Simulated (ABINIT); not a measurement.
Geometry relaxation, with input and output: AlCu (part 2 of 2)

Continued. System: AlCu (F-43m, 2 atoms in the cell). Method: Kohn-Sham DFT of a periodic cell, PBE, JTH PAW PBE v2.0, no spin polarisation (ABINIT 10.8.3); cutoff 544.23 eV, 10×10×10 k-mesh, fermi-dirac of 0.05 eV. The structure was made by swapping elements on the sites of another compound; it need not be a known phase.

## Output, continued
```
     iter   Etot(hartree)      deltaE(h)  residm     nres2
 ETOT  1  -200.20942389999    -2.002E+02 5.706E-03 1.754E+02
 ETOT  2  -201.52021341740    -1.311E+00 3.074E-03 3.020E+02
 ETOT  3  -200.15019502801     1.370E+00 2.361E-01 4.846E+01
 ETOT  4  -200.02125967236     1.289E-01 3.529E-02 1.019E+00
 ETOT  5  -200.02402630599    -2.767E-03 8.400E-04 5.154E-01
 ETOT  6  -200.02288356233     1.143E-03 7.567E-04 8.542E-03
 ETOT  7  -200.02312513568    -2.416E-04 1.673E-04 1.082E-01
 ETOT  8  -200.02293240464     1.927E-04 1.101E-04 4.285E-05
 ETOT  9  -200.02294614987    -1.375E-05 2.195E-05 1.368E-03
 ETOT 10  -200.02294596621     1.837E-07 2.253E-06 1.084E-03
 ETOT 11  -200.02294447614     1.490E-06 2.316E-06 7.877E-05
 ETOT 12  -200.02294434932     1.268E-07 3.647E-06 2.455E-05
 ETOT 13  -200.02294427561     7.371E-08 2.020E-06 1.572E-05
 ETOT 14  -200.02294425328     2.234E-08 4.619E-06 1.272E-06
 ETOT 15  -200.02294425076     2.513E-09 2.304E-06 5.812E-07
 ETOT 16  -200.02294424962     1.140E-09 5.878E-06 1.331E-08
 ETOT 17  -200.02294424967    -4.309E-11 2.871E-06 1.693E-08
 ETOT 18  -200.02294424964     2.939E-11 7.399E-06 3.902E-10

 At SCF step   18       nres2   =  3.90E-10 < tolvrs=  1.00E-09 =>converged.

 Cartesian components of stress tensor (hartree/bohr^3)
  sigma(1 1)= -5.96147097E-06  sigma(3 2)=  0.00000000E+00
  sigma(2 2)= -5.96147097E-06  sigma(3 1)=  0.00000000E+00
  sigma(3 3)= -5.96147097E-06  sigma(2 1)=  0.00000000E+00

--- !ResultsGS
iteration_state: {dtset: 1, itime: 3, icycle: 1, }
comment   : Summary of ground state results
lattice_vectors:
- [  0.0000000,   5.2414017,   5.2414017, ]
- [  5.2414017,   0.0000000,   5.2414017, ]
- [  5.2414017,   5.2414017,   0.0000000, ]
lattice_lengths: [   7.41246,    7.41246,    7.41246, ]
lattice_angles: [ 60.000,  60.000,  60.000, ] # degrees, (23, 13, 12)
lattice_volume:   2.8798664E+02
convergence: {deltae:  2.939E-11, res2:  3.902E-10, residm:  7.399E-06, diffor: null, }
etotal    :  -2.00022944E+02
entropy   :   0.00000000E+00
fermie    :   1.45028439E-01
cartesian_stress_tensor: # hartree/bohr^3
- [ -5.96147097E-06,   0.00000000E+00,   0.00000000E+00, ]
- [  0.00000000E+00,  -5.96147097E-06,   0.00000000E+00, ]
- [  0.00000000E+00,   0.00000000E+00,  -5.96147097E-06, ]
pressure_GPa:   1.7539E-01
xred      :
- [  7.5000E-01,   7.5000E-01,   7.5000E-01, Al]
- [  3.1197E-29,   3.4718E-29,  -5.4342E-29, Cu]
cartesian_forces: # hartree/bohr
- [  1.28431542E-28,  -2.56863085E-29,  -7.70589254E-29, ]
- [ -1.28431542E-28,   2.56863085E-29,   7.70589254E-29, ]
force_length_stats: {min:   1.51962250E-28, max:   1.51962250E-28, mean:   1.51962250E-28, }
...

 Integrated electronic density in atomic spheres:
 ------------------------------------------------
 Atom  Sphere_radius  Integrated_density
    1        1.90363          0.74749206
    2        2.00090         17.39835091

---OUTPUT-----------------------------------------------------------------------

 Cartesian coordinates (xcart) [bohr]
  7.86210256558337E+00  7.86210256558337E+00  7.86210256558337E+00
 -1.02858323038330E-28 -1.21312362062199E-28  3.45483047162729E-28
 Reduced coordinates (xred)
  7.50000000000000E-01  7.50000000000000E-01  7.50000000000000E-01
  3.11967128459797E-29  3.47175341917833E-29 -5.43417356405019E-29
 Cartesian forces (fcart) [Ha/bohr]; max,rms= 1.28432E-28 8.77354E-29 (free atoms)
  1.28431542359047E-28 -2.56863084718095E-29 -7.70589254154284E-29
 -1.28431542359047E-28  2.56863084718095E-29  7.70589254154284E-29
 Gradient of E wrt nuclear positions in reduced coordinates (gred)
  5.38529044630877E-28 -2.69264522315439E-28 -5.38529044630877E-28
 -5.38529044630877E-28  2.69264522315439E-28  5.38529044630877E-28
 Scale of Primitive Cell (acell) [bohr]
  1.01225908707778E+00  1.01225908707778E+00  1.01225908707778E+00
 Real space primitive translations (rprimd) [bohr]
  0.00000000000000E+00  5.24140171038891E+00  5.24140171038891E+00
  5.24140171038891E+00  0.00000000000000E+00  5.24140171038891E+00
  5.24140171038891E+00  5.24140171038891E+00  0.00000000000000E+00
 Unitary Cell Volume (ucvol) [Bohr^3]=  2.87986635397617E+02
 Angles (23,13,12)= [degrees]
  6.00000000000000E+01  6.00000000000000E+01  6.00000000000000E+01
 Lengths [Bohr]
  7.41246138467754E+00  7.41246138467754E+00  7.41246138467754E+00
 Stress tensor in cartesian coordinates (strten) [Ha/bohr^3]
 -5.96147096667936E-06  0.00000000000000E+00  0.00000000000000E+00
  0.00000000000000E+00 -5.96147096667936E-06  0.00000000000000E+00
  0.00000000000000E+00  0.00000000000000E+00 -5.96147096667936E-06
 Total energy (etotal) [Ha]= -2.00022944249636E+02

 Difference of energy with previous step (new-old):
           Absolute (Ha)=-2.67758E-04
           Relative     =-1.33864E-06

--- Iteration: ( 4/60) Internal Cycle: (1/1)
--------------------------------------------------------------------------------

---SELF-CONSISTENT-FIELD CONVERGENCE--------------------------------------------

--- !BeginCycle
iteration_state: {dtset: 1, itime: 4, icycle: 1, }
solver: {iscf: 17, nstep: 100, nline: 4, wfoptalg: 10, }
tolerances: {tolvrs: 1.00E-09, }
...

     iter   Etot(hartree)      deltaE(h)  residm     nres2
 ETOT  1  -200.02462602925    -2.000E+02 1.043E-04 8.157E-01
 ETOT  2  -200.03140946792    -6.783E-03 5.873E-05 3.730E+00
 ETOT  3  -200.02278879130     8.621E-03 4.233E-03 8.802E-03
 ETOT  4  -200.02295453966    -1.657E-04 6.079E-05 2.044E-03
 ETOT  5  -200.02294924932     5.290E-06 7.204E-06 6.447E-04
 ETOT  6  -200.02294729544     1.954E-06 2.063E-06 1.275E-04
 ETOT  7  -200.02294712524     1.702E-07 2.133E-05 7.497E-05
 ETOT  8  -200.02294702076     1.045E-07 1.049E-05 2.296E-06
 ETOT  9  -200.02294702478    -4.018E-09 2.865E-05 5.095E-07
 ETOT 10  -200.02294702564    -8.661E-10 1.296E-05 7.105E-07
 ETOT 11  -200.02294702490     7.453E-10 3.392E-05 8.166E-07
 ETOT 12  -200.02294702375     1.150E-09 1.496E-05 1.215E-07
 ETOT 13  -200.02294702386    -1.059E-10 4.049E-05 1.769E-07
 ETOT 14  -200.02294702385     4.832E-12 1.740E-05 1.723E-07
 ETOT 15  -200.02294702354     3.081E-10 4.849E-05 3.551E-08
 ETOT 16  -200.02294702357    -3.092E-11 2.017E-05 3.985E-08
 ETOT 17  -200.02294702348     9.291E-11 5.623E-05 3.758E-11

 At SCF step   17       nres2   =  3.76E-11 < tolvrs=  1.00E-09 =>converged.

 Cartesian components of stress tensor (hartree/bohr^3)
  sigma(1 1)= -2.11087621E-07  sigma(3 2)=  0.00000000E+00
  sigma(2 2)= -2.11087621E-07  sigma(3 1)=  0.00000000E+00
  sigma(3 3)= -2.11087621E-07  sigma(2 1)=  0.00000000E+00

--- !ResultsGS
iteration_state: {dtset: 1, itime: 4, icycle: 1, }
comment   : Summary of ground state results
lattice_vectors:
- [  0.0000000,   5.2474100,   5.2474100, ]
- [  5.2474100,   0.0000000,   5.2474100, ]
- [  5.2474100,   5.2474100,   0.0000000, ]
lattice_lengths: [   7.42096,    7.42096,    7.42096, ]
lattice_angles: [ 60.000,  60.000,  60.000, ] # degrees, (23, 13, 12)
lattice_volume:   2.8897814E+02
convergence: {deltae:  9.291E-11, res2:  3.758E-11, residm:  5.623E-05, diffor: null, }
etotal    :  -2.00022947E+02
entropy   :   0.00000000E+00
fermie    :   1.44037950E-01
cartesian_stress_tensor: # hartree/bohr^3
- [ -2.11087621E-07,   0.00000000E+00,   0.00000000E+00, ]
- [  0.00000000E+00,  -2.11087621E-07,   0.00000000E+00, ]
- [  0.00000000E+00,   0.00000000E+00,  -2.11087621E-07, ]
pressure_GPa:   6.2104E-03
xred      :
- [  7.5000E-01,   7.5000E-01,   7.5000E-01, Al]
- [  6.0062E-29,   3.0317E-29,  -8.0274E-29, Cu]
cartesian_forces: # hartree/bohr
- [ -3.84853465E-29,   1.28284488E-29,   1.28284488E-29, ]
- [  3.84853465E-29,  -1.28284488E-29,  -1.28284488E-29, ]
force_length_stats: {min:   4.25471514E-29, max:   4.25471514E-29, mean:   4.25471514E-29, }
...

 Integrated electronic density in atomic spheres:
 ------------------------------------------------
 Atom  Sphere_radius  Integrated_density
    1        1.90363          0.73627628
    2        2.00090         17.40227616

---OUTPUT-----------------------------------------------------------------------

 Cartesian coordinates (xcart) [bohr]
  7.87111499352712E+00  7.87111499352712E+00  7.87111499352712E+00
 -2.62144317811753E-28 -1.06055977607073E-28  4.74256273025899E-28
 Reduced coordinates (xred)
  7.50000000000000E-01  7.50000000000000E-01  7.50000000000000E-01
  6.00624511662847E-29  3.03166641336266E-29 -8.02735605887024E-29
 Cartesian forces (fcart) [Ha/bohr]; max,rms= 3.84853E-29 2.45646E-29 (free atoms)
 -3.84853464666670E-29  1.28284488222223E-29  1.28284488222223E-29
  3.84853464666670E-29 -1.28284488222223E-29 -1.28284488222223E-29
 Gradient of E wrt nuclear positions in reduced coordinates (gred)
 -1.34632261157719E-28  1.34632261157719E-28  1.34632261157719E-28
  1.34632261157719E-28 -1.34632261157719E-28 -1.34632261157719E-28
 Scale of Primitive Cell (acell) [bohr]
  1.01341945251522E+00  1.01341945251522E+00  1.01341945251522E+00
 Real space primitive translations (rprimd) [bohr]
  0.00000000000000E+00  5.24740999568475E+00  5.24740999568475E+00
  5.24740999568475E+00  0.00000000000000E+00  5.24740999568475E+00
  5.24740999568475E+00  5.24740999568475E+00  0.00000000000000E+00
 Unitary Cell Volume (ucvol) [Bohr^3]=  2.88978139307472E+02
 Angles (23,13,12)= [degrees]
  6.00000000000000E+01  6.00000000000000E+01  6.00000000000000E+01
 Lengths [Bohr]
  7.42095838322952E+00  7.42095838322952E+00  7.42095838322952E+00
 Stress tensor in cartesian coordinates (strten) [Ha/bohr^3]
 -2.11087621274780E-07  0.00000000000000E+00  0.00000000000000E+00
  0.00000000000000E+00 -2.11087621274780E-07  0.00000000000000E+00
  0.00000000000000E+00  0.00000000000000E+00 -2.11087621274780E-07
 Total energy (etotal) [Ha]= -2.00022947023480E+02

 Difference of energy with previous step (new-old):
           Absolute (Ha)=-2.77384E-06
           Relative     =-1.38676E-08

 At Broyd/MD step   4, gradients are converged :
  max grad (force/stress) = 2.1109E-05 < tolmxf= 5.0000E-05 ha/bohr (free atoms)

================================================================================

 ----iterations are completed or convergence reached----

 Mean square residual over all n,k,spin=   79.783E-09; max=  56.231E-06
 reduced coordinates (array xred) for    2 atoms
       0.750000000000      0.750000000000      0.750000000000
       0.000000000000      0.000000000000     -0.000000000000
 rms dE/dt=  1.9040E-28; max dE/dt=  2.6926E-28; dE/dt below (all hartree)
    1       0.000000000000      0.000000000000      0.000000000000
    2       0.000000000000     -0.000000000000     -0.000000000000

 cartesian coordinates (angstrom) at end:
    1      4.16521467614574     4.16521467614574     4.16521467614574
    2     -0.00000000000000    -0.00000000000000     0.00000000000000

 cartesian forces (hartree/bohr) at end:
    1     -0.00000000000000     0.00000000000000     0.00000000000000
    2      0.00000000000000    -0.00000000000000    -0.00000000000000
 frms,max,avg= 2.4564609E-29 3.8485346E-29   0.000E+00  0.000E+00  0.000E+00 h/b

 cartesian forces (eV/Angstrom) at end:
    1     -0.00000000000000     0.00000000000000     0.00000000000000
    2      0.00000000000000    -0.00000000000000    -0.00000000000000
 frms,max,avg= 1.2631630E-27 1.9789961E-27   0.000E+00  0.000E+00  0.000E+00 e/A
 length scales=  1.013419452515  1.013419452515  1.013419452515 bohr
              =  0.536278478993  0.536278478993  0.536278478993 angstroms
 Fermi (or HOMO) energy (hartree) =   0.14404   Average Vxc (hartree)=  -0.32735
 Eigenvalues (hartree) for nkpt=  47  k points:
 kpt#   1, nband= 15, wtk=  0.00100, kpt=  0.0000  0.0000  0.0000 (reduced coord)
  -4.01004   -2.44322   -2.44322   -2.44322   -0.14777    0.01565    0.01565    0.01565
   0.02959    0.02959    0.33928    0.33928    0.33928    0.37787    0.37787
      occupation numbers for kpt#   1
   2.00000    2.00000    2.00000    2.00000    2.00000    2.00000    2.00000    2.00000
   2.00000    2.00000    0.00000    0.00000    0.00000    0.00000    0.00000
 prteigrs : prtvol=0 or 1, do not print more k-points.

 Fermi (or HOMO) energy (eV) =   3.91947   Average Vxc (eV)=  -8.90761
 Eigenvalues (   eV  ) for nkpt=  47  k points:
 kpt#   1, nband= 15, wtk=  0.00100, kpt=  0.0000  0.0000  0.0000 (reduced coord)
-109.11880  -66.48338  -66.48338  -66.48338   -4.02094    0.42574    0.42574    0.42574
   0.80513    0.80513    9.23224    9.23224    9.23224   10.28236   10.28236
 prteigrs : prtvol=0 or 1, do not print more k-points.

--- !EnergyTerms
iteration_state     : {dtset: 1, itime: 4, icycle: 1, }
comment             : Components of total free energy in Hartree
kinetic             :  1.16817329622992E+01
hartree             :  7.07810514685186E+01
xc                  : -3.72774387322218E+00
Ewald energy        : -8.51762902782287E+01
psp_core            :  2.55489194550241E+00
local_psp           : -1.64544970629554E+02
PAW spherical_terms : -3.15913033036084E+01
internal            : -2.00022631708293E+02
'-kT*entropy'       : -3.16794733653394E-04
total_energy        : -2.00022948503027E+02
total_energy_eV     : -5.44290170977583E+03
...

--- !EnergyTermsDC
iteration_state     : {dtset: 1, itime: 4, icycle: 1, }
comment             : '"Double-counting" decomposition of free energy'
band_energy         : -2.23752690690410E+01
Ewald energy        : -8.51762902782287E+01
psp_core            :  2.55489194550241E+00
xc_dc               : -6.99846072293509E+01
PAW spherical_terms : -2.50413555976283E+01
internal            : -2.00022630228746E+02
'-kT*entropy'       : -3.16794733653394E-04
total_energy_dc     : -2.00022947023480E+02
total_energy_dc_eV  : -5.44290166951531E+03
...

--- !EnergyTermsWithPAWCore
iteration_state     : {dtset: 1, itime: 4, icycle: 1, }
comment             : 'Components of total free energy, including PAW core contributions'
Total energy        : -1.89776330260571E+03
Total energy DC     : -1.89776330112616E+03
Total energy (eV)   : -5.16407702306524E+04
Total energy DC (eV): -5.16407701903919E+04
...

 Cartesian components of stress tensor (hartree/bohr^3)
  sigma(1 1)= -2.11087621E-07  sigma(3 2)=  0.00000000E+00
  sigma(2 2)= -2.11087621E-07  sigma(3 1)=  0.00000000E+00
  sigma(3 3)= -2.11087621E-07  sigma(2 1)=  0.00000000E+00

-Cartesian components of stress tensor (GPa)         [Pressure=  6.2104E-03 GPa]
- sigma(1 1)= -6.21041223E-03  sigma(3 2)=  0.00000000E+00
- sigma(2 2)= -6.21041223E-03  sigma(3 1)=  0.00000000E+00
- sigma(3 3)= -6.21041223E-03  sigma(2 1)=  0.00000000E+00

== END DATASET(S) ==============================================================
================================================================================

 -outvars: echo values of variables after computation  --------
            acell      1.0134194525E+00  1.0134194525E+00  1.0134194525E+00 Bohr
           etotal     -2.0002294702E+02
            fcart     -3.8485346467E-29  1.2828448822E-29  1.2828448822E-29
                       3.8485346467E-29 -1.2828448822E-29 -1.2828448822E-29
            rprim      0.0000000000E+00  5.1779250760E+00  5.1779250760E+00
                       5.1779250760E+00  0.0000000000E+00  5.1779250760E+00
                       5.1779250760E+00  5.1779250760E+00  0.0000000000E+00
           strten     -2.1108762127E-07 -2.1108762127E-07 -2.1108762127E-07
                       0.0000000000E+00  0.0000000000E+00  0.0000000000E+00
           xangst      4.1652146761E+00  4.1652146761E+00  4.1652146761E+00
                      -1.3872079886E-28 -5.6122406392E-29  2.5096561164E-28
             xred      7.5000000000E-01  7.5000000000E-01  7.5000000000E-01
                       6.0062451166E-29  3.0316664134E-29 -8.0273560589E-29
 Calculation completed.
```

## Trajectory as extended XYZ (Å, eV, eV/Å), 4 frames, from step=0 to step=3
```
2
Lattice="0.0000 2.7400 2.7400 2.7400 0.0000 2.7400 2.7400 2.7400 0.0000" Properties=species:S:1:pos:R:3:forces:R:3 step=0 energy=-5442.89102
Al    4.1101    4.1101    4.1101    0.0000   0.0000   0.0000
Cu    0.0000    0.0000    0.0000    0.0000   0.0000   0.0000
2
Lattice="0.0000 2.7460 2.7460 2.7460 0.0000 2.7460 2.7460 2.7460 0.0000" Properties=species:S:1:pos:R:3:forces:R:3 step=1 energy=-5442.89431
Al    4.1190    4.1190    4.1190    0.0000   0.0000   0.0000
Cu    0.0000    0.0000    0.0000    0.0000   0.0000   0.0000
2
Lattice="0.0000 2.7736 2.7736 2.7736 0.0000 2.7736 2.7736 2.7736 0.0000" Properties=species:S:1:pos:R:3:forces:R:3 step=2 energy=-5442.90159
Al    4.1604    4.1604    4.1604    0.0000   0.0000   0.0000
Cu    0.0000    0.0000    0.0000    0.0000   0.0000   0.0000
2
Lattice="0.0000 2.7768 2.7768 2.7768 0.0000 2.7768 2.7768 2.7768 0.0000" Properties=species:S:1:pos:R:3:forces:R:3 step=3 energy=-5442.90167
Al    4.1652    4.1652    4.1652    0.0000   0.0000   0.0000
Cu    0.0000    0.0000    0.0000    0.0000   0.0000   0.0000
```

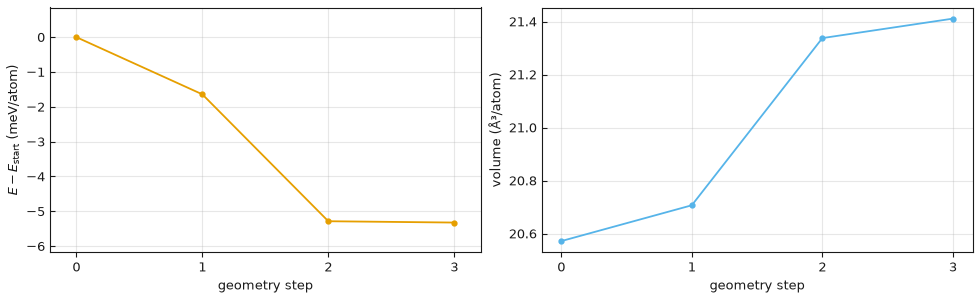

Fig. 1: Progress of the relaxation, step by step (steps are counted from 0).

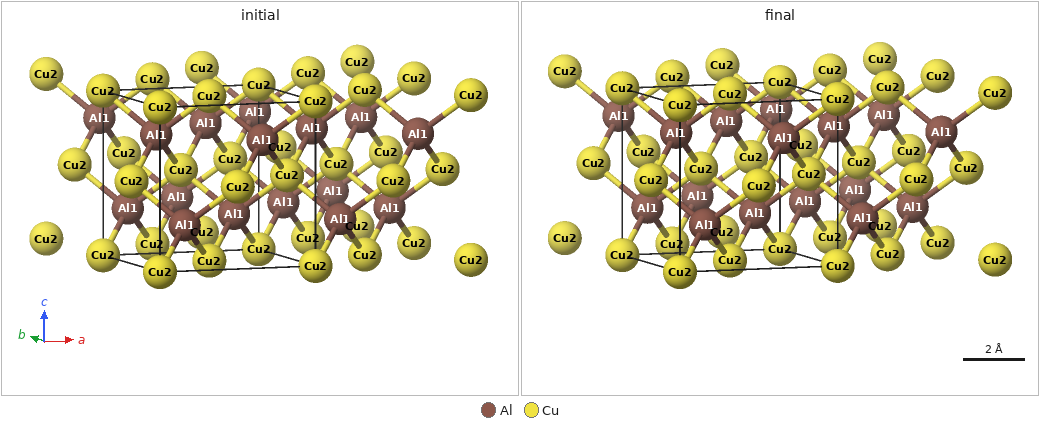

Fig. 2: Before (left) and after (right) the relaxation, at one scale (ball-and-stick view of the cell 4 times as large as that of the calculation, set on its symmetry axes, repeated 2 × 2 × 1, seen slightly off an axis). No atom moves by more than 0.005 Å relative to the cell. Cell: a = b = c 5.480 → 5.554 Å (+1.3 %). Volume +4.1 %. Distances before and after: Al1–Cu2 2.373 → 2.405 Å. The space group stays F-43m (No. 216). Over 3 geometry steps the energy falls by 5.3 meV per atom. All forces vanish by symmetry, so only the cell relaxes. (Atoms are counted from 1 in the order of the input.)

This output came from the following input.

## The input
```
# Pseudopotentials
pp_dirpath "./"
pseudos "Al.GGA_PBE-JTH.xml, Cu.GGA_PBE-JTH.xml"

# Structure
acell 3*1.0
rprim
     0.0000000000     5.1779250760     5.1779250760
     5.1779250760     0.0000000000     5.1779250760
     5.1779250760     5.1779250760     0.0000000000
ntypat 2
znucl 13 29
natom 2
typat 1 2
xcart
     7.7668876140     7.7668876140     7.7668876140
     0.0000000000     0.0000000000     0.0000000000
chkprim 0
chksymtnons 0
tolsym 1.0e-6

# Plane-wave basis
ecut 20.0
pawecutdg 40.0

# k points
kptopt 1
ngkpt 10 10 10
nshiftk 1
shiftk 0.0 0.0 0.0

# Exchange and correlation
ixc 11

# Bands and occupations
nband 15
occopt 3
tsmear 0.00183747

# SCF cycle
nstep 100
tolvrs 1.0e-9

# Output
iomode 3
prtwf 0
prtden 0
prteig 0
prtebands 0
enunit 2

# Relaxation
ionmov 2
ntime 60
tolmxf 5.0e-5
optcell 1
dilatmx 1.05
ecutsm 0.5
chkdilatmx 0
```

Launch command:
```bash
abinit run.abi > log 2>&1
```

## Summary

| quantity | value |
| --- | --- |
| outcome | converged |
| space group (tolerance 0.01 Å) | F-43m (216) |
| electrons treated | 22 |
| free energy | −5442.9017 eV |
| Fermi energy | 3.919 eV |
| gap on the k-point mesh | none (metallic) |
| pressure | 0.01 GPa |
| final volume | 42.82 Å³ |
| largest force (length of the vector) at the end | under 0.001 eV/Å |
| final cell | a = 3.927 Å, b = 3.927 Å, c = 3.927 Å, α = 60.00°, β = 60.00°, γ = 60.00° |
| hardware | 1 thread of Arm Neoverse V1, 24 GiB of memory available, shared host |
| wall time | 2.5 min |
| peak memory | 0.13 GiB |
